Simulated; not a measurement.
MgO: geometry relaxation (part 1 of 3)

The run: geometry relaxation of MgO (16 atoms in the cell). Method and program: DFT PBE, scalar-relativistic, plane waves, PAW, no spin polarisation.

It belongs to a series of runs on one base structure; here: (4,4) tube.

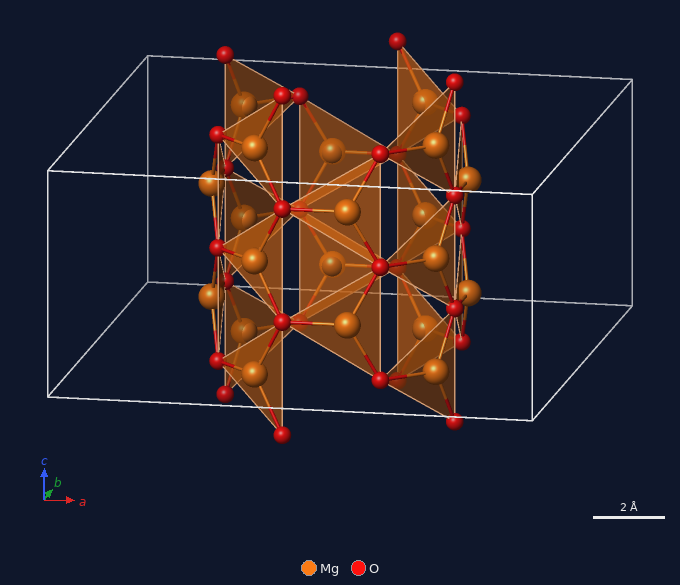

Figure 1. The starting structure (polyhedral view of the 2 repeat of the cell, with the vacuum cut short, seen slightly off an axis; polyhedra are completed across the faces of the cell). An atom can appear more than once, as a periodic image.

## Summary

| quantity | value |
| --- | --- |
| outcome | converged |
| electrons treated | 128 |
| free energy | −19945.1692 eV |
| Fermi energy | −1.532 eV |
| gap on the k-point mesh | 3.11 eV |
| final volume | 817.47 Å³ |
| largest force (length of the vector) at the end | 0.003 eV/Å |
| hardware | 4 threads of Intel Xeon (Granite Rapids), 32 GiB of memory available, shared host |
| wall time | 31 s (CPU time 2 min) |
| peak memory | 1.8 GiB |

## Remarks

The program warns: the exchange-correlation potential is rough where the density is thin.

## Input file
```yaml
crystal:
  lattice:
    - [15.5, 0.0, 0.0]
    - [0.0, 15.8, 0.0]
    - [0.0, 0.0, 3.3016081898]
  atoms:
    - { symbol: Mg, position: [0.7268706751, 0.5596355772, 0.5] }
    - { symbol: Mg, position: [0.617436903, 0.6995445305, 0.0] }
    - { symbol: Mg, position: [0.4392101858, 0.7225630041, 0.5] }
    - { symbol: Mg, position: [0.2965933173, 0.6152070884, 1.0] }
    - { symbol: Mg, position: [0.2731293249, 0.4403644228, 0.5] }
    - { symbol: Mg, position: [0.382563097, 0.3004554695, 1.0] }
    - { symbol: Mg, position: [0.5607898142, 0.2774369959, 0.5] }
    - { symbol: Mg, position: [0.7034066827, 0.3847929116, 1.0] }
    - { symbol: O, position: [0.7034066827, 0.6152070884, 0.0] }
    - { symbol: O, position: [0.5607898142, 0.7225630041, 0.5] }
    - { symbol: O, position: [0.382563097, 0.6995445305, 1.0] }
    - { symbol: O, position: [0.2731293249, 0.5596355772, 0.5] }
    - { symbol: O, position: [0.2965933173, 0.3847929116, 0.0] }
    - { symbol: O, position: [0.4392101858, 0.2774369959, 0.5] }
    - { symbol: O, position: [0.617436903, 0.3004554695, 1.0] }
    - { symbol: O, position: [0.7268706751, 0.4403644228, 0.5] }
basis:
  ecutwfc: 420
kpoints:
  mp_grid: { grid: [1, 1, 14] }
hamiltonian:
  xc: pbe
scf:
  occupations: { method: gaussian, width: 0.05 }
output:
  forces: true
  stress: true
  eigenvalues: true
  populations: true
  write_density: true
  write_potential: true
  elf: true
  volumetric_format: npy
relax:
  adjacent_minimum: "off"
  f_tol: 0.02
  max_steps: 45
  cell: { fix: [a, b, alpha, beta, gamma], stress_tol: 0.03 }
```

Launch command:
```bash
dft run input.yaml --threads 4 --pin off --max-ram 11264MiB --backend cpu --events-out ev --progress --plain --runs-dir out
```

## Output
```
Engine: dft, x86_64-unknown-linux-gnu
Pseudopotentials: kind: paw
Pseudopotential: Mg, paw, valence charge 10, recommended cutoff 420 eV (normal), Mg.paw
Pseudopotential: O, paw, valence charge 6, recommended cutoff 420 eV (normal), O.paw
Functional definition: PBE
  parameter kappa = 0.804
  parameter beta = 0.06672455060314922
  exchange = pbe_x(kappa = kappa, mu = beta*pi^2/3)
  correlation = pbe_c(beta = beta)
Crystal: 16 atoms, lattice volume = 808.564 Å³
Basis set: ecut = 420 eV, 15845 PW (Γ), exchange–correlation on 216×216×48 points (8 copies of the dense FFT grid, shifted against one another)
Bands: 80, of which v1, the nominal top of the filled ones, is band 64 counted from 1 (63 counted from 0)
Symmetry: 4 space group operations
Space group: P2/m (ITA 10), of the structure as read, at distance tolerance 9.3e-5 Å
k-points: 8 of 14
Non-local potential: Mg, projectors of the file, l = 0: 3, l = 1: 2, l = 2: 1
Non-local potential: O, projectors of the file, l = 0: 2, l = 1: 2, l = 2: 1
PAW form: soft (Blöchl's): semilocal exchange-correlation on the pseudo side does not see the compensation charge
PAW one-centre angular grid: Mg, 110 points (default); XC on 64 Gauss nodes
PAW one-centre angular grid: O, 110 points (default); XC on 64 Gauss nodes
Initial density: superposition of atomic densities (neutral atoms: chi_scale 0, normalization atom), corrected by the library's trained network
Initial wavefunctions: pseudopotential atomic-orbital guess
Functional: x = pbe(κ = 0.804, μ = 0.2195149727645171), c = pbe(β = 0.06672455060314922)
SCF iter   1: F=—  HF=-19945.015740 eV  |F-HF|=—  |Δ(HF+E_count)|=         —  Δρ=1.36e-3  dr2=3.53e-2  ethr=1.77e-3  ⟨swp⟩=7.5  Hψ=2787  notcnv=0  defer=15
preconditioner: auto → Resta (q_TF=auto, 2.007 Å⁻¹)  ε∞=1.9  [insulator: Δε(μ)=3.140 eV  Ē_g=10.808 eV  σ=0.050 eV  W_gap=1.00  n_scr=92 (ndim 8)  ℏωp=10.4 eV  f_vac=0.671  D(μ)=0.00/eV (n_scr^D=0)  ε∞_Penn≈1.9  vacuum switching on, ρ_ref=8.5e-3 e/Å³]
SCF iter   2: F=—  HF=-19945.015891 eV  |F-HF|=—  |Δ(HF+E_count)|=   1.51e-4  Δρ=7.65e-4  dr2=5.56e-3  ethr=2.76e-5  ⟨swp⟩=2.0  Hψ=1009  notcnv=0  defer=55
SCF iter   3: F=—  HF=-19945.018029 eV  |F-HF|=—  |Δ(HF+E_count)|=   2.14e-3  Δρ=5.93e-4  dr2=2.49e-3  ethr=4.34e-6  ⟨swp⟩=2.0  Hψ=914  notcnv=0  defer=55
SCF iter   4: F=—  HF=-19945.018388 eV  |F-HF|=—  |Δ(HF+E_count)|=   3.59e-4  Δρ=1.16e-4  dr2=1.42e-4  ethr=1.94e-6  ⟨swp⟩=2.0  Hψ=910  notcnv=0  defer=55
SCF iter   5: F=—  HF=-19945.018821 eV  |F-HF|=—  |Δ(HF+E_count)|=   4.33e-4  Δρ=3.07e-5  dr2=5.94e-6  ethr=1.11e-7  ⟨swp⟩=2.4  Hψ=916  notcnv=0  defer=55
SCF iter   6: F=—  HF=-19945.018554 eV  |F-HF|=—  |Δ(HF+E_count)|=   2.67e-4  Δρ=2.19e-5  dr2=3.33e-6  ethr=4.64e-9  ⟨swp⟩=2.0  Hψ=1120  notcnv=0  defer=55
SCF iter   7: F=—  HF=-19945.018554 eV  |F-HF|=—  |Δ(HF+E_count)|=   3.94e-7  Δρ=7.91e-6  dr2=4.25e-7  ethr=2.61e-9  ⟨swp⟩=2.0  Hψ=841  notcnv=0  defer=55
SCF iter   8: F=-19945.018553 eV  HF=-19945.018553 eV  |F-HF|=3.38e-9  |Δ(HF+E_count)|=   5.42e-8  Δρ=1.33e-6  dr2=9.49e-9  ethr=7.81e-11  ⟨swp⟩=19.9  Hψ=4757  notcnv=0
SCF 1 converged in 8 iterations: F = -19945.018553 eV  dr2 = 9.49e-9
  greatest PAW one-centre occupation: 1.000 electrons in one spin orbital (limit 2), on the Mg atom at site 5 (counted from 0), in its partial waves of l = 1
relax step   1: F+E_penalty+E_count = -19945.01855349 eV  Δ(F+E_penalty+E_count) = +0.000e0 eV  max|allowed force component| = 5.228e-1 eV/Å  Δτ_max = 0.0000 Å  P = +0.434 GPa  Ω = 808.564 Å³  fix = [a, b, alpha, beta, gamma]  reactions: a +0.431, b +0.433 GPa; gamma -0.000 GPa/rad  (8 SCF iters, dr2 threshold 1.00e-7 eV, accepted)
Crystal: 16 atoms, lattice volume = 811.792 Å³
Basis set: ecut = 420 eV, 15905 PW (Γ), exchange–correlation on 216×216×48 points (8 copies of the dense FFT grid, shifted against one another)
Initial density: handed on by an earlier stage of this run
Initial wavefunctions: those handed on with the density
iter 1 solved again at ethr=2.14e-4 eV; its pass at ethr=3.10e-3 eV (dr2=2.74e-1 eV) is discarded
SCF iter   1: F=—  HF=-19945.235858 eV  |F-HF|=—  |Δ(HF+E_count)|=         —  Δρ=2.62e-3  dr2=2.78e-1  ethr=2.14e-4  ⟨swp⟩=2.5  Hψ=2543  notcnv=0
preconditioner: auto → Resta (q_TF=auto, 2.005 Å⁻¹)  ε∞=1.9  [insulator: Δε(μ)=3.099 eV  Ē_g=10.729 eV  σ=0.050 eV  W_gap=1.00  n_scr=92 (ndim 8)  ℏωp=10.4 eV  f_vac=0.678  D(μ)=0.00/eV (n_scr^D=0)  ε∞_Penn≈1.9  vacuum switching on, ρ_ref=8.3e-3 e/Å³]
SCF iter   2: F=—  HF=-19945.149792 eV  |F-HF|=—  |Δ(HF+E_count)|=   8.61e-2  Δρ=9.18e-4  dr2=1.71e-2  ethr=2.14e-4  ⟨swp⟩=4.5  Hψ=1039  notcnv=0
SCF iter   3: F=—  HF=-19945.146552 eV  |F-HF|=—  |Δ(HF+E_count)|=   3.24e-3  Δρ=4.90e-4  dr2=1.81e-3  ethr=1.33e-5  ⟨swp⟩=2.5  Hψ=961  notcnv=0
SCF iter   4: F=—  HF=-19945.146456 eV  |F-HF|=—  |Δ(HF+E_count)|=   9.60e-5  Δρ=2.24e-4  dr2=3.19e-4  ethr=1.41e-6  ⟨swp⟩=2.0  Hψ=908  notcnv=0
SCF iter   5: F=—  HF=-19945.146266 eV  |F-HF|=—  |Δ(HF+E_count)|=   1.91e-4  Δρ=6.00e-5  dr2=2.80e-5  ethr=2.49e-7  ⟨swp⟩=2.0  Hψ=815  notcnv=0
SCF iter   6: F=-19945.146283 eV  HF=-19945.146282 eV  |F-HF|=4.53e-7  |Δ(HF+E_count)|=   1.69e-5  Δρ=9.26e-6  dr2=7.24e-7  ethr=1.25e-9  ⟨swp⟩=14.4  Hψ=5254  notcnv=0
SCF 2 converged in 6 iterations: F = -19945.146283 eV  dr2 = 7.24e-7
  greatest PAW one-centre occupation: 1.000 electrons in one spin orbital (limit 2), on the Mg atom at site 6 (counted from 0), in its partial waves of l = 1
relax step   2: F+E_penalty+E_count = -19945.14628293 eV  Δ(F+E_penalty+E_count) = -1.277e-1 eV  max|allowed force component| = 2.141e-1 eV/Å  Δτ_max = 0.0441 Å  P = +0.229 GPa  Ω = 811.792 Å³  energy of the carried Pulay correction = -2.387e-3 eV  fix = [a, b, alpha, beta, gamma]  reactions: a +0.253, b +0.255 GPa; gamma -0.000 GPa/rad  (6 SCF iters, dr2 threshold 1.60e-6 eV, accepted)
Crystal: 16 atoms, lattice volume = 813.889 Å³
Basis set: ecut = 420 eV, 15969 PW (Γ), exchange–correlation on 216×216×48 points (8 copies of the dense FFT grid, shifted against one another)
iter 1 solved again at ethr=6.36e-6 eV; its pass at ethr=3.10e-3 eV (dr2=8.14e-3 eV) is discarded
SCF iter   1: F=—  HF=-19945.161973 eV  |F-HF|=—  |Δ(HF+E_count)|=         —  Δρ=9.60e-4  dr2=8.50e-3  ethr=6.36e-6  ⟨swp⟩=2.4  Hψ=2355  notcnv=0
preconditioner: auto → Resta (q_TF=auto, 2.004 Å⁻¹)  ε∞=1.9  [insulator: Δε(μ)=3.090 eV  Ē_g=10.801 eV  σ=0.050 eV  W_gap=1.00  n_scr=92 (ndim 8)  ℏωp=10.4 eV  f_vac=0.673  D(μ)=0.00/eV (n_scr^D=0)  ε∞_Penn≈1.9  vacuum switching on, ρ_ref=8.5e-3 e/Å³]
SCF iter   2: F=—  HF=-19945.160344 eV  |F-HF|=—  |Δ(HF+E_count)|=   1.63e-3  Δρ=4.41e-4  dr2=1.46e-3  ethr=6.36e-6  ⟨swp⟩=2.0  Hψ=852  notcnv=0
SCF iter   3: F=—  HF=-19945.160035 eV  |F-HF|=—  |Δ(HF+E_count)|=   3.09e-4  Δρ=2.29e-4  dr2=4.70e-4  ethr=1.14e-6  ⟨swp⟩=2.0  Hψ=847  notcnv=0
SCF iter   4: F=—  HF=-19945.160055 eV  |F-HF|=—  |Δ(HF+E_count)|=   1.95e-5  Δρ=6.86e-5  dr2=4.05e-5  ethr=3.67e-7  ⟨swp⟩=2.0  Hψ=843  notcnv=0
SCF iter   5: F=-19945.160072 eV  HF=-19945.160071 eV  |F-HF|=8.86e-7  |Δ(HF+E_count)|=   1.69e-5  Δρ=9.16e-6  dr2=7.43e-7  ethr=1.25e-9  ⟨swp⟩=12.5  Hψ=5185  notcnv=0
SCF 3 converged in 5 iterations: F = -19945.160072 eV  dr2 = 7.43e-7
relax step   3: F+E_penalty+E_count = -19945.16007233 eV  Δ(F+E_penalty+E_count) = -1.379e-2 eV  max|allowed force component| = 7.886e-2 eV/Å  Δτ_max = 0.0168 Å  P = -0.007 GPa  Ω = 813.889 Å³  energy of the carried Pulay correction = -3.933e-3 eV  fix = [a, b, alpha, beta, gamma]  reactions: a -0.013, b -0.011 GPa; gamma -0.000 GPa/rad  (5 SCF iters, dr2 threshold 1.60e-6 eV, accepted)
Crystal: 16 atoms, lattice volume = 816.193 Å³
Basis set: ecut = 420 eV, 16005 PW (Γ), exchange–correlation on 216×216×48 points (8 copies of the dense FFT grid, shifted against one another)
iter 1 solved again at ethr=6.69e-6 eV; its pass at ethr=3.10e-3 eV (dr2=8.56e-3 eV) is discarded
SCF iter   1: F=—  HF=-19945.165263 eV  |F-HF|=—  |Δ(HF+E_count)|=         —  Δρ=7.59e-4  dr2=9.17e-3  ethr=6.69e-6  ⟨swp⟩=2.0  Hψ=2328  notcnv=0
preconditioner: auto → Resta (q_TF=auto, 2.004 Å⁻¹)  ε∞=1.9  [insulator: Δε(μ)=3.095 eV  Ē_g=10.828 eV  σ=0.050 eV  W_gap=1.00  n_scr=92 (ndim 8)  ℏωp=10.4 eV  f_vac=0.675  D(μ)=0.00/eV (n_scr^D=0)  ε∞_Penn≈1.9  vacuum switching on, ρ_ref=8.5e-3 e/Å³]
SCF iter   2: F=—  HF=-19945.162860 eV  |F-HF|=—  |Δ(HF+E_count)|=   2.40e-3  Δρ=3.28e-4  dr2=9.50e-4  ethr=6.69e-6  ⟨swp⟩=2.0  Hψ=832  notcnv=0
SCF iter   3: F=—  HF=-19945.162837 eV  |F-HF|=—  |Δ(HF+E_count)|=   2.31e-5  Δρ=1.79e-4  dr2=2.74e-4  ethr=7.42e-7  ⟨swp⟩=2.0  Hψ=881  notcnv=0
SCF iter   4: F=—  HF=-19945.162579 eV  |F-HF|=—  |Δ(HF+E_count)|=   2.59e-4  Δρ=7.49e-5  dr2=4.49e-5  ethr=2.14e-7  ⟨swp⟩=2.0  Hψ=896  notcnv=0
SCF iter   5: F=—  HF=-19945.162587 eV  |F-HF|=—  |Δ(HF+E_count)|=   8.69e-6  Δρ=1.58e-5  dr2=2.51e-6  ethr=3.51e-8  ⟨swp⟩=2.0  Hψ=832  notcnv=0
SCF iter   6: F=-19945.162589 eV  HF=-19945.162589 eV  |F-HF|=2.12e-8  |Δ(HF+E_count)|=   1.36e-6  Δρ=2.54e-6  dr2=6.22e-8  ethr=3.04e-10  ⟨swp⟩=14.8  Hψ=4754  notcnv=0
SCF 4 converged in 6 iterations: F = -19945.162589 eV  dr2 = 6.22e-8
relax step   4: F+E_penalty+E_count = -19945.16258875 eV  Δ(F+E_penalty+E_count) = -2.516e-3 eV  max|allowed force component| = 6.298e-3 eV/Å  Δτ_max = 0.0123 Å  P = -0.013 GPa  Ω = 816.193 Å³  energy of the carried Pulay correction = -5.626e-3 eV  fix = [a, b, alpha, beta, gamma]  reactions: a -0.037, b -0.035 GPa; gamma -0.000 GPa/rad  (6 SCF iters, dr2 threshold 3.89e-7 eV, accepted)
Crystal: 16 atoms, lattice volume = 817.468 Å³
Basis set: ecut = 420 eV, 16013 PW (Γ), exchange–correlation on 216×216×48 points (8 copies of the dense FFT grid, shifted against one another)
iter 1 solved again at ethr=1.88e-6 eV; its pass at ethr=3.10e-3 eV (dr2=2.41e-3 eV) is discarded
SCF iter   1: F=—  HF=-19945.162904 eV  |F-HF|=—  |Δ(HF+E_count)|=         —  Δρ=4.04e-4  dr2=2.60e-3  ethr=1.88e-6  ⟨swp⟩=2.0  Hψ=2229  notcnv=0
preconditioner: auto → Resta (q_TF=auto, 2.003 Å⁻¹)  ε∞=1.9  [insulator: Δε(μ)=3.099 eV  Ē_g=10.824 eV  σ=0.050 eV  W_gap=1.00  n_scr=92 (ndim 8)  ℏωp=10.4 eV  f_vac=0.675  D(μ)=0.00/eV (n_scr^D=0)  ε∞_Penn≈1.9  vacuum switching on, ρ_ref=8.5e-3 e/Å³]
SCF iter   2: F=—  HF=-19945.162257 eV  |F-HF|=—  |Δ(HF+E_count)|=   6.47e-4  Δρ=1.77e-4  dr2=2.66e-4  ethr=1.88e-6  ⟨swp⟩=2.0  Hψ=832  notcnv=0
SCF iter   3: F=—  HF=-19945.162252 eV  |F-HF|=—  |Δ(HF+E_count)|=   4.81e-6  Δρ=9.63e-5  dr2=8.27e-5  ethr=2.08e-7  ⟨swp⟩=2.0  Hψ=883  notcnv=0
SCF iter   4: F=—  HF=-19945.161781 eV  |F-HF|=—  |Δ(HF+E_count)|=   4.71e-4  Δρ=4.07e-5  dr2=1.39e-5  ethr=6.46e-8  ⟨swp⟩=2.0  Hψ=896  notcnv=0
SCF iter   5: F=—  HF=-19945.161782 eV  |F-HF|=—  |Δ(HF+E_count)|=   1.18e-6  Δρ=8.55e-6  dr2=7.33e-7  ethr=1.09e-8  ⟨swp⟩=2.0  Hψ=832  notcnv=0
SCF iter   6: F=—  HF=-19945.162034 eV  |F-HF|=—  |Δ(HF+E_count)|=   2.51e-4  Δρ=3.64e-6  dr2=1.00e-7  ethr=5.72e-10  ⟨swp⟩=2.0  Hψ=843  notcnv=0
SCF iter   7: F=—  HF=-19945.162034 eV  |F-HF|=—  |Δ(HF+E_count)|=   8.87e-9  Δρ=7.89e-7  dr2=4.02e-9  ethr=7.84e-11  ⟨swp⟩=2.0  Hψ=895  notcnv=0
SCF iter   8: F=-19945.162034 eV  HF=-19945.162034 eV  |F-HF|=4.47e-10  |Δ(HF+E_count)|=   3.02e-9  Δρ=1.61e-7  dr2=2.24e-10  ethr=1.87e-12  ⟨swp⟩=10.2  Hψ=3483  notcnv=0
SCF 5 converged in 8 iterations: F = -19945.162034 eV  dr2 = 2.24e-10
```
